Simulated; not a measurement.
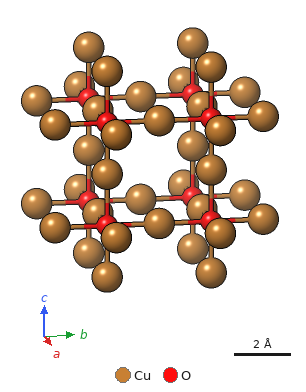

Starting structure of crystalline Cu3O (a generated structure, set up in Pm-3m) (coarse preliminary run). Style: ball-and-stick. Shown: the cell of the calculation, slightly off an axis.

Theory: DFT PBE, scalar-relativistic, plane waves, PAW.

The input:
```yaml
crystal:
  lattice:
    - [3.78178969, 0.0, 0.0]
    - [0.0, 3.78178969, 0.0]
    - [0.0, 0.0, 3.78178969]
  atoms:
    - { symbol: Cu, position: [0.5, 0.0, 0.0], spin: -1.0 }
    - { symbol: Cu, position: [0.0, 0.5, 0.0], spin: -1.0 }
    - { symbol: Cu, position: [0.0, 0.0, 0.5], spin: 1.0 }
    - { symbol: O, position: [0.0, 0.0, 0.0] }
basis:
  ecutwfc: 420
kpoints:
  mp_grid: { grid: [4, 4, 4] }
hamiltonian:
  xc: pbe
scf:
  occupations: { method: gaussian, width: 0.1 }
  lower_state_search: "off"
output:
  forces: true
  stress: true
  eigenvalues: true
  populations: true
magnetization:
  spin_polarized: true
relax:
  adjacent_minimum: "off"
  f_tol: 0.04
  max_steps: 70
  cell: { stress_tol: 0.4 }
```

Command:
```bash
dft run input.yaml --threads 1 --pin off --max-ram 2560MiB --backend cpu --events-out ev --progress --plain --runs-dir out
```

Where does the relaxation end?

Answer. No atom moves by more than 0.005 Å relative to the cell. The volume changes by +15.7 %, with a = b = c 3.782 → 3.970 Å (+5.0 %). Near-neighbour distances that change, for instance: Cu1–O4 1.891 → 1.985 Å. The space group stays Pm-3m (No. 221). The energy falls by 75.2 meV per atom in 4 accepted moves (6 points after the start). All forces vanish by symmetry, so only the cell relaxes. The pressure goes from 14.07 to 0.01 GPa. The SCF was repeated twice at an unchanged geometry on a basis and grid sized afresh for the cell, which shifted the energy by 6.3 meV per atom at most. The program noted that the starting moments weren't kept. Cost: 96 s on 1 thread of AMD EPYC (Zen 3), on a shared host, peak memory 0.4 GiB.

History of the run:

```
step  E − E(0), meV/atom  pressure, GPa  volume, Å³/atom                      note
   0                0.00          14.07           13.522                          
   1              -41.90           8.04           14.155                          
   2              -67.04           1.76           15.098                          
   3              -68.52           0.11           15.467                          
   4              -74.83           0.69           15.467  same geometry, new basis
   5              -74.88           0.01           15.641                          
   6              -75.21           0.01           15.641  same geometry, new basis
```

Final geometry:

```xyz
4
Lattice="3.9699 0.0000 0.0000 0.0000 3.9699 0.0000 0.0000 0.0000 3.9699" Properties=species:S:1:pos:R:3 pbc="T T T"
Cu    1.9849    3.9699    3.9699
Cu    3.9699    1.9849    3.9699
Cu    3.9699    3.9699    1.9849
O     3.9699    3.9699    3.9699
```

The end point in the same view:

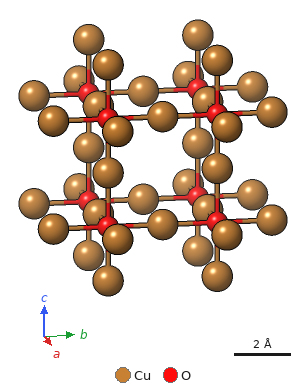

Limits of the set-up: the k-point mesh may be coarse for a cell with partly filled bands.
